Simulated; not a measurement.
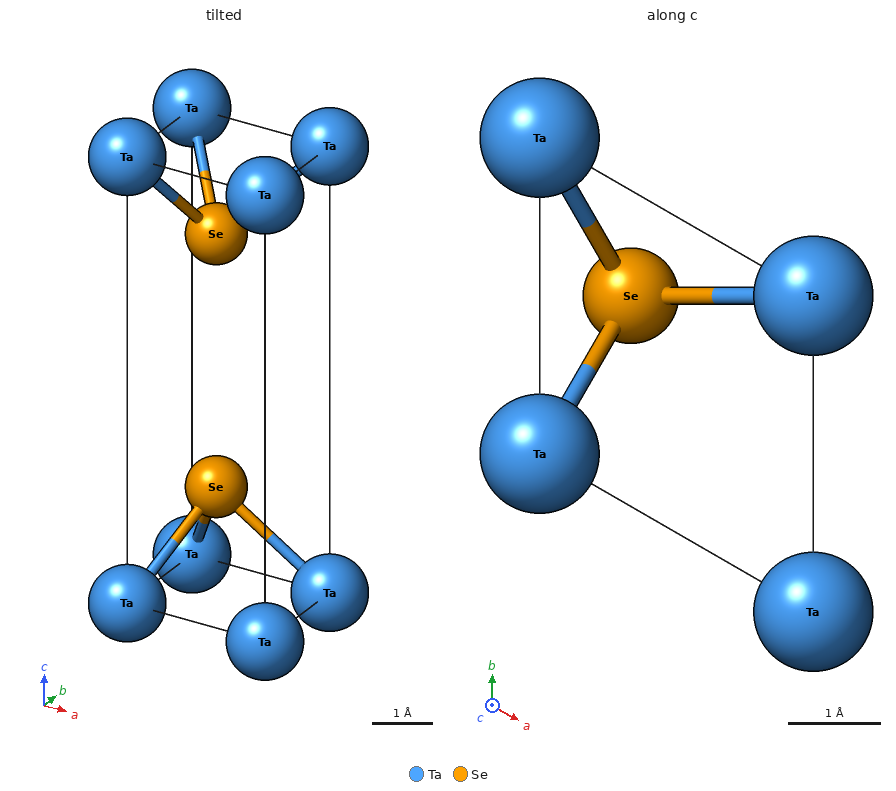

The crystal in a ball-and-stick representation, seen slightly off an axis and along the c axis. The edges of the conventional unit cell are marked. Cell: a = 3.47 Å, b = 3.47 Å, c = 7.73 Å, α = 90.00°, β = 90.00°, γ = 120.00°.

The structure was taken from a structure type filled with these elements by a generator (whether the compound takes this form wasn't checked). Earlier steps of the study, as a rule a relaxation of our own, may have changed the cell and positions, so they can lie some per cent off the listed ones. It was the input of a calculation with the program.

Q: What can be read from this drawing?

A: Chemical formula TaSe₂. The lattice is primitive hexagonal and the space group P-6m2 (No. 187). The cell holds 3 atoms (1 Ta, 2 Se), Z = 1. Each Ta atom is coordinated by six Se in a trigonal prismatic arrangement at about 2.6 Å. Each Se atom is coordinated by three Ta in a trigonal pyramidal arrangement at about 2.6 Å. Not all metal-metal contacts are counted. The bonds build TaSe2 layers parallel to (001).

The calculation used DFT PBE, scalar-relativistic, plane waves, PAW, with a kinetic-energy cutoff of 420 eV, an 18×18×6 sampling of the Brillouin zone, Gaussian smearing of 0.1 eV, no spin polarisation.

Q: Predict the gap.

A: A metal: bands cross the Fermi level.

Q: What charge does Bader's analysis assign to each element?

A: Ta +1.54 e; Se -0.77 e.

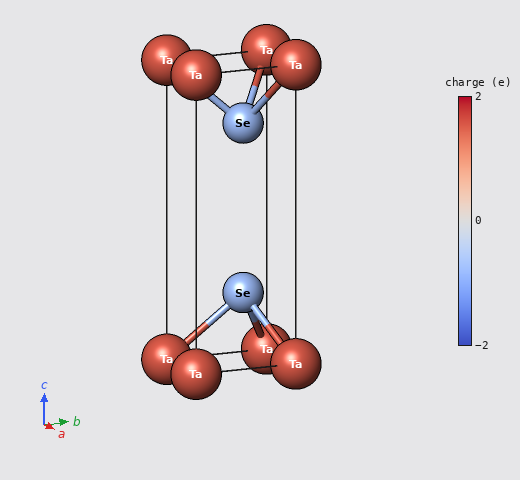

The atoms coloured by those charges. The run's cell of 3 atoms is drawn.

Q: Can this geometry be taken as optimised?

A: Yes. All forces vanish to within 0.01 eV/Å. The pressure is 0.0 GPa, close to zero.

Timing: a run of the PBE single point behind this (3 atoms in its input) took 2.2 min (wall time) on one thread of Arm Neoverse V1, with a peak memory of 0.64 GiB. Launch command: `dft run input.yaml --threads 1 --pin off --max-ram 3072MiB --backend cpu --events-out ev --progress --plain --runs-dir out`. The host was shared with other jobs. The program was a development build.
